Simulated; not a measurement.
```cif
data_structure
_symmetry_space_group_name_H-M 'P 1'
_symmetry_Int_Tables_number 1
_cell_length_a 3.5651
_cell_length_b 3.5651
_cell_length_c 2.6454
_cell_angle_alpha 90.000
_cell_angle_beta 90.000
_cell_angle_gamma 120.000
_cell_volume 29.12
loop_
_atom_site_label
_atom_site_type_symbol
_atom_site_fract_x
_atom_site_fract_y
_atom_site_fract_z
_atom_site_occupancy
Ni1 Ni 0.00000 0.00000 0.50000 1
Ge1 Ge 0.66667 0.33333 0.00000 1
```

Space group P-6m2; a cell that goes back to a database of computed crystals (as listed there, or changed since), not necessarily the ambient phase; a generated structure, not necessarily the stable one; computed without spin polarisation.

Computed with DFT PBE, scalar-relativistic, plane waves, PAW.

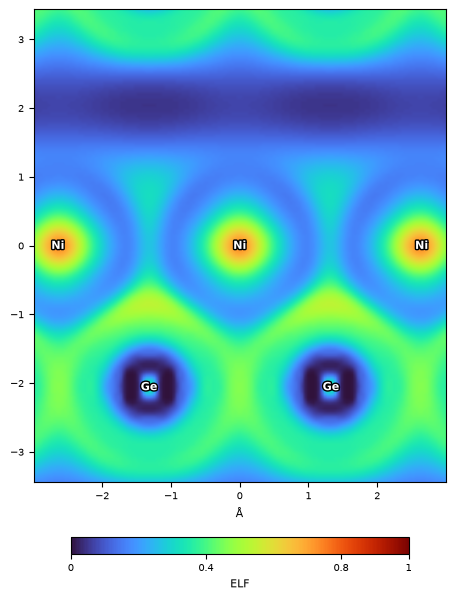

NiGe. ELF on the (110) plane of the conventional cell.

In a PAW calculation such maps are meaningful between the atoms, not at the nuclei.

Describe what can be read from this map.

The section cuts through Ni and Ge sites. Ni–Ge (2.45 Å): the ELF is about 0.40 at the midpoint. Ge–Ge (2.65 Å): the ELF is about 0.45 at the midpoint. The features right at Ni lie inside the PAW spheres, where the map follows smoothed inner orbitals and isn't to be read closely.

Metal or insulator at this level of theory?

It is metallic or semimetallic at this level of theory: no gap opens.

Timing: the PBE single point behind this (2 atoms in its input) took 45 s on one thread of Arm Neoverse V1, with a peak memory of 0.4 GiB. The command was `dft run input.yaml --threads 1 --pin off --max-ram 2560MiB --backend cpu --events-out ev --progress --plain --runs-dir out`. The host was shared with other jobs. The program was a development build.
